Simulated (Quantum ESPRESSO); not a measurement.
# 2H-WS2, 2 layers, AA' stacking: a series in the field along the normal, part 2 of 4

Aim: how the results for 2H-WS2, 2 layers, AA' stacking change with the field along the normal.

Quantum ESPRESSO 7.5; plane-wave DFT, PBE, GBRV ultrasoft pseudopotentials.

So far. Step 2 (Relaxing cell and ions of the reference):  The last row is no step: it is a fresh SCF in the final cell with a new plane-wave basis, +2 meV from the row before.

### 3. Ground state, 0 V/Å

The self-consistent run of this member.

Level of this step: plane-wave DFT, PBE, GBRV ultrasoft pseudopotentials (Quantum ESPRESSO 7.5).

The input, m0.scf.in:

```
&control
  prefix = 'm0.scf'
  outdir = './out'
  pseudo_dir = './pseudo'
  calculation = 'scf'
  tprnfor = .true.
  tefield = .true.
  dipfield = .true.
/
&system
  ibrav = 0
  nat = 6
  ntyp = 2
  ecutwfc = 40
  ecutrho = 200
  occupations = 'smearing'
  smearing = 'fd'
  degauss = 0.002
  edir = 3
  emaxpos = 0.97
  eopreg = 0.04
  eamp = 0.0
  nbnd = 32
/
&electrons
  conv_thr = 1e-09
  mixing_beta = 0.4
  electron_maxstep = 120
  mixing_mode = 'plain'
/
ATOMIC_SPECIES
  S   32.0600  s_pbe_v1.4.uspp.F.UPF
  W   183.8400  w_pbe_v1.2.uspp.F.UPF
CELL_PARAMETERS angstrom
  3.15870106900000 0.00000000000000 0.00000000000000
  -1.57935053400000 2.73551536900000 0.00000000000000
  0.00000000000000 0.00000000000000 27.15124046500000
ATOMIC_POSITIONS crystal
  S   0.333333333300 0.666666666700 0.329045400500
  W   0.000000000000 0.000000000000 0.387145221200
  S   0.333333333300 0.666666666700 0.445187150600
  S   0.000000000000 0.000000000000 0.554812849400
  W   0.333333333300 0.666666666700 0.612854778800
  S   0.000000000000 0.000000000000 0.670954599500
K_POINTS automatic
  12 12 1 0 0 0
```

The run is started by

```bash
$ OMP_NUM_THREADS=1 mpirun -n 4 pw.x -nk 4 -in m0.scf.in > m0.scf.out
```

The log of the run:

```text
[banner, memory and clock lines left out]
Program PWSCF v.7.5 starts
[citation notice left out]

[...]
bravais-lattice index     =            0
     lattice parameter (alat)  =       5.9691  a.u.
     unit-cell volume          =    1583.1934 (a.u.)^3
     number of atoms/cell      =            6
     number of atomic types    =            2
     number of electrons       =        52.00
     number of Kohn-Sham states=           32
     kinetic-energy cutoff     =      40.0000  Ry
     charge density cutoff     =     200.0000  Ry
     scf convergence threshold =      1.0E-09
     mixing beta               =       0.4000
     number of iterations used =            8  plain     mixing
     Exchange-correlation= SLA  PW   PBE  PBE
                           (   1   4   3   4   0   0   0)

[...]
PseudoPot. # 1 for S  read from file:
     ./pseudo/s_pbe_v1.4.uspp.F.UPF
     Pseudo is Ultrasoft + core correction, Zval =  6.0
     Generated by new atomic code, or converted to UPF format
     Using radial grid of  907 points,  6 beta functions with:
                l(1) =   0
                l(2) =   0
                l(3) =   1
                l(4) =   1
                l(5) =   2
                l(6) =   2
     Q(r) pseudized with  8 coefficients,  rinner =    1.300   1.300   1.300
                                                       1.300   1.300

     PseudoPot. # 2 for W  read from file:
     ./pseudo/w_pbe_v1.2.uspp.F.UPF
     Pseudo is Ultrasoft + core correction, Zval = 14.0
     Generated by new atomic code, or converted to UPF format
     Using radial grid of  923 points,  8 beta functions with:
                l(1) =   0
                l(2) =   0
                l(3) =   0
                l(4) =   1
                l(5) =   1
                l(6) =   2
                l(7) =   2
                l(8) =   3
     Q(r) pseudized with  6 coefficients,  rinner =    1.350   1.350   1.350
                                                       1.350   1.350   1.350
                                                       1.350

     atomic species   valence    mass     pseudopotential
     S                 6.00    32.06000     S ( 1.00)
     W                14.00   183.84000     W ( 1.00)

     No symmetry found

[...]
number of k points=    74  Fermi-Dirac smearing, width (Ry)=  0.0020
[...]
Dense  grid:    75921 G-vectors     FFT dimensions: (  27,  27, 240)

     Smooth grid:    53787 G-vectors     FFT dimensions: (  25,  25, 216)

     Initial potential from superposition of free atoms

     starting charge      51.7992, renormalised to      52.0000

     negative rho (up, down):  1.302E-01 0.000E+00

     Adding external electric field

     Computed dipole along edir(3) :
        Dipole               -0.0000 Ry au,         -0.0000 Debye
        Dipole field         -0.0000 Ry au,

        Potential amp.        0.0000 Ry
        Total length         49.2561 bohr

     Starting wfcs are   42 randomized atomic wfcs

     per-process dynamical memory:   119.0 Mb

     Self-consistent Calculation

     iteration #  1     ecut=    40.00 Ry     beta= 0.40
     Davidson diagonalization with overlap
     ethr =  1.00E-02,  avg # of iterations =  2.6

     Threshold (ethr) on eigenvalues was too large:
     Diagonalizing with lowered threshold

     Davidson diagonalization with overlap
     ethr =  3.21E-04,  avg # of iterations =  2.3

     negative rho (up, down):  1.317E-01 0.000E+00

     Adding external electric field

     Computed dipole along edir(3) :
        Dipole                0.0001 Ry au,          0.0001 Debye
        Dipole field          0.0000 Ry au,

        Potential amp.       -0.0000 Ry
        Total length         49.2561 bohr

     total energy              =    -415.00191043 Ry
     estimated scf accuracy    <       0.19562874 Ry

     iteration #  2     ecut=    40.00 Ry     beta= 0.40
[...]
negative rho (up, down):  1.340E-01 0.000E+00

[...]
Dipole               -0.0001 Ry au,         -0.0004 Debye
[...]
total energy              =    -415.01444508 Ry
     estimated scf accuracy    <       0.03837755 Ry

     iteration #  3     ecut=    40.00 Ry     beta= 0.40
[...]
negative rho (up, down):  1.350E-01 0.000E+00

[...]
Dipole                0.0002 Ry au,          0.0004 Debye
[...]
total energy              =    -415.02129853 Ry
     estimated scf accuracy    <       0.02308827 Ry

     iteration #  4     ecut=    40.00 Ry     beta= 0.40
[...]
negative rho (up, down):  1.357E-01 0.000E+00

[...]
Dipole               -0.0003 Ry au,         -0.0009 Debye
[...]
total energy              =    -415.02365738 Ry
     estimated scf accuracy    <       0.00314161 Ry

     iteration #  5     ecut=    40.00 Ry     beta= 0.40
[...]
c_bands:  1 eigenvalues not converged
[...]
negative rho (up, down):  1.365E-01 0.000E+00

[...]
Dipole                0.0000 Ry au,          0.0001 Debye
[...]
total energy              =    -415.02360955 Ry
     estimated scf accuracy    <       0.00856443 Ry

     iteration #  6     ecut=    40.00 Ry     beta= 0.40
[...]
negative rho (up, down):  1.366E-01 0.000E+00

[...]
Dipole               -0.0000 Ry au,         -0.0000 Debye
[...]
total energy              =    -415.02432344 Ry
     estimated scf accuracy    <       0.00040713 Ry

[...]
iteration # 12     ecut=    40.00 Ry     beta= 0.40
[...]
negative rho (up, down):  1.364E-01 0.000E+00

[...]
Dipole                0.0000 Ry au,          0.0000 Debye
[...]
total energy              =    -415.02442470 Ry
     estimated scf accuracy    <       0.00000003 Ry

     iteration # 13     ecut=    40.00 Ry     beta= 0.40
[...]
negative rho (up, down):  1.363E-01 0.000E+00

[...]
Dipole                0.0000 Ry au,          0.0000 Debye
[...]
total energy              =    -415.02442471 Ry
     estimated scf accuracy    <          2.3E-09 Ry

     iteration # 14     ecut=    40.00 Ry     beta= 0.40
[...]
negative rho (up, down):  1.363E-01 0.000E+00

[...]
Dipole                0.0000 Ry au,          0.0000 Debye
[...]
total energy              =    -415.02442471 Ry
     estimated scf accuracy    <          1.6E-09 Ry

     iteration # 15     ecut=    40.00 Ry     beta= 0.40
[...]
negative rho (up, down):  1.363E-01 0.000E+00

[...]
Dipole                0.0000 Ry au,          0.0000 Debye
[...]
End of self-consistent calculation

          k = 0.0000 0.0000 0.0000 (  6679 PWs)   bands (ev):

   -72.0752 -72.0752 -36.3297 -36.3291 -36.1503 -36.1503 -36.1499 -36.1499
   -12.9775 -12.8467 -11.3955 -11.1619  -4.8099  -4.2458  -0.8752  -0.8752
    -0.8670  -0.8670  -0.8068   0.3048   0.3599   0.3599   0.3896   0.3896
     1.6172   2.3317   4.8596   4.8596   4.8749   4.8749   4.9602   4.9602

          k = 0.0000 0.0962 0.0000 (  6659 PWs)   bands (ev):

   -72.0740 -72.0740 -36.3249 -36.3246 -36.1747 -36.1747 -36.1558 -36.1556
   -12.8602 -12.7293 -11.3472 -11.1208  -4.6705  -4.1063  -1.1839  -1.1700
    -1.0347  -0.7620  -0.7502  -0.2979   0.1734   0.2058   0.4297   0.7252
     1.5981   2.1727   4.7207   4.7567   4.7710   4.8299   4.8326   4.9494

[...]
the Fermi energy is     3.1024 ev

!    total energy              =    -415.02442471 Ry
     estimated scf accuracy    <          2.5E-10 Ry
     smearing contrib. (-TS)   =      -0.00000000 Ry
     internal energy E=F+TS    =    -415.02442471 Ry

     The total energy is F=E-TS. E is the sum of the following terms:
     one-electron contribution =   -3322.41733447 Ry
     hartree contribution      =    1665.41644624 Ry
     xc contribution           =    -116.44939264 Ry
     ewald contribution        =    1358.42585616 Ry
     electric field correction =       0.00000000 Ry

     convergence has been achieved in  15 iterations

     negative rho (up, down):  1.363E-01 0.000E+00

     Forces acting on atoms (cartesian axes, Ry/au):

     atom    1 type  1   force =     0.00000001    0.00000000   -0.00434768
     atom    2 type  2   force =    -0.00000002   -0.00000002   -0.00291628
     atom    3 type  1   force =     0.00000001    0.00000000   -0.00032902
     atom    4 type  1   force =    -0.00000002    0.00000001    0.00032968
     atom    5 type  2   force =     0.00000002    0.00000002    0.00291546
     atom    6 type  1   force =    -0.00000000   -0.00000001    0.00434785

     Total force =     0.007418     Total SCF correction =     0.000085

[...]
```

Elapsed: 2.4 min, on 4 MPI ranks of Arm Neoverse V1, shared host; peak memory 1 GiB.

Read from the output:

* free energy: -5646.6950 eV
* Fermi energy: 3.102 eV
* dipole along the normal: 0 e·Å
* valence top, on the run's zero: 2.332 eV
* conduction bottom, on the run's zero: 3.721 eV
* gap by band count: 1.390 eV

### 4. Potential by pp.x, 0 V/Å

plot_num = 11 writes the bare and Hartree potential, from which vacuum levels or, in a crystal, the mean potential are read.

The input, m0.pot.in:

```
&inputpp
  prefix = 'm0.scf'
  outdir = './out'
  filplot = 'm0.pot.dat'
  plot_num = 11
/
```

The run is started by

```bash
$ OMP_NUM_THREADS=1 mpirun -n 4 pp.x -in m0.pot.in > m0.pot.out
```

The log of the run:

```text
[banner, memory and clock lines left out]
Program POST-PROC v.7.5 starts

          URL

     ./out/m0.scf.save/

     IMPORTANT: XC functional enforced from input :
     Exchange-correlation= PBE
                           (   1   4   3   4   0   0   0)
     Any further DFT definition will be discarded
     Please, verify this is what you really want

     negative rho (up, down):  1.363E-01 0.000E+00

     Adding external electric field

     Computed dipole along edir(3) :
        Dipole                0.0000 Ry au,          0.0000 Debye
        Dipole field          0.0000 Ry au,

        Potential amp.       -0.0000 Ry
        Total length         49.2561 bohr

     Calling punch_plot, plot_num =  11

     Adding external electric field

     Computed dipole along edir(3) :
        Dipole                0.0000 Ry au,          0.0000 Debye
        Dipole field          0.0000 Ry au,

        Potential amp.       -0.0000 Ry
        Total length         49.2561 bohr

     Writing data to file  m0.pot.dat
     Message from routine chdens:
     namelist plot not found or invalid, exiting
```

Run time: 1.2 s. Hardware: 4 MPI ranks; peak memory 0.15 GiB; 4.4 s of CPU time.

Numbers from this step:

| Quantity | Value |
| --- | --- |
| slope of the potential above | 5.19e-5 eV/Å |
| upper vacuum line continued to the top atoms, over the valence top | 5.295 eV |
| slope of the potential below | -4.47e-5 eV/Å |
| lower vacuum line continued to the bottom atoms, over the valence top | 5.295 eV |
| vacuum level at the upper face over the valence top of the mesh | 5.295 eV |
| vacuum level at the lower face over the valence top of the mesh | 5.295 eV |

The potential energy, planar mean oscillates, so the rows of the table below give means over windows of 1.98 Å about each position, cut where the curve ends. Its maxima inside the range that stand out by 2 % of the span (Å: eV): 9.6: -6.60, 11.4: -6.69, 13.6: 4.36, 15.7: -6.69, 17.5: -6.60. Its minima: 8.9: -14.1, 10.5: -12.8, 12.1: -14.1, 15.0: -14.1, 16.6: -12.8, 18.2: -14.1.

Electrostatic potential energy of an electron, with the sawtooth; zero at the highest filled level of the SCF mesh. Potential energy, planar mean against z; means over each step:

| z (Å) | potential energy, planar mean (eV) |
| --- | --- |
| 0.99 | 5.30 |
| 2.97 | 5.30 |
| 4.95 | 5.29 |
| 6.93 | 4.95 |
| 8.91 | -7.35 |
| 10.89 | -10.2 |
| 12.87 | -2.55 |
| 14.85 | -6.32 |
| 16.83 | -9.80 |
| 18.81 | -3.92 |
| 20.79 | 5.24 |
| 22.77 | 5.30 |
| 24.75 | 5.30 |
| 26.73 | 5.30 |

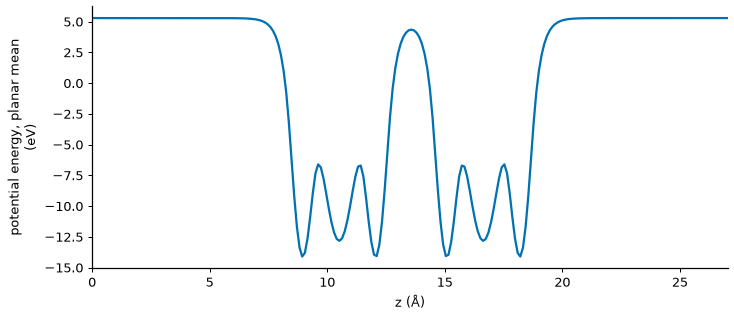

Potential energy, planar mean against z.

(Continued in part 3 of 4.)

[Logs are printed without paths, hosts, clocks, repeated set-up lines and the standing remarks that a program may print on its own settings, such as how far it seeks lower states.]

[Hosts, paths, dates, database ids (printed as entryN), source tags and the programs' standing remarks are cut or masked in the printed files.]

[Maps of the electrostatic potential energy from the unnamed code leave out the sawtooth potential of an applied field or a dipole correction, so their vacuum need not be flat; planar profiles and work functions include it.]
